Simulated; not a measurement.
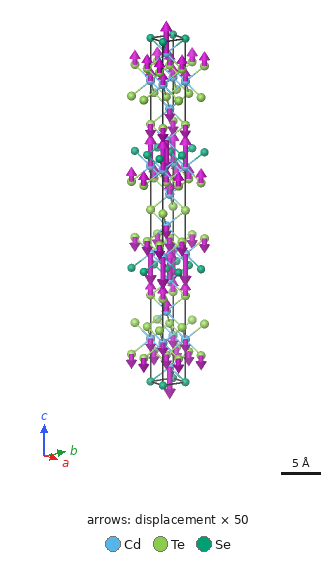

This is a relaxation of a crystal of Cd4Te3Se (built on the Sr4Se3S-166 type type). The starting structure is drawn; purple arrows show the displacements (the part carried along by the change of the cell is left out), 50 times their true length.

A ball-and-stick model of the conventional cell (3 times the calculation's cell), seen slightly off an axis. Lengths and directions refer to the drawn axes.

Method: DFT, PBEsol, plane waves, PAW. (plane-wave cutoff 420 eV; k-point mesh 6 × 6 × 6; occupations fermi dirac; smearing width 0.03 eV; no spin polarisation; cell and atoms relaxed; force threshold 0.01 eV/Å; at most 120 steps)

Question: Which element moves most?

Answer: Cadmium: up to 0.085 Å, against 0.039 Å for tellurium.

Question: What did the optimiser do to the structure, and how much energy did it gain?

Answer: The largest moves relative to the cell, 0.085 Å, are those of Cd atoms. Largest moves by element: Cd 0.085 Å, Te 0.039 Å. Se stays in place. The drawn cell changes as follows: a = b 4.564 → 4.162 Å (−8.8 %), c 44.752 → 41.265 Å (−7.8 %); the volume changes by −23.3 %. Some distances before and after: Cd–Se 3.175 → 2.858 Å, Cd–Te 3.247 → 2.974 Å, Cd–Te 3.246 → 2.999 Å. Bond angles that change, for instance: Te–Cd–Se 178.2° → 176.0°. The space group stays R-3m (No. 166). Over 5 accepted moves (7 points after the start) the energy falls by 2.094 eV per cell of the calculation. Largest force component: 0.16 eV/Å at the start, 0.0044 eV/Å at the end. Pressure: −8.11 GPa at the start and 0.00 GPa at the end. At 2 points the geometry stayed and the basis and grid were re-selected for the new cell (energy shift of 7.6 meV per cell of the calculation at most each time). The run took 39 s on 4 threads of Intel(R) Xeon(R) 6975P-C (Granite Rapids), on a shared host, peak memory 1.2 GiB.
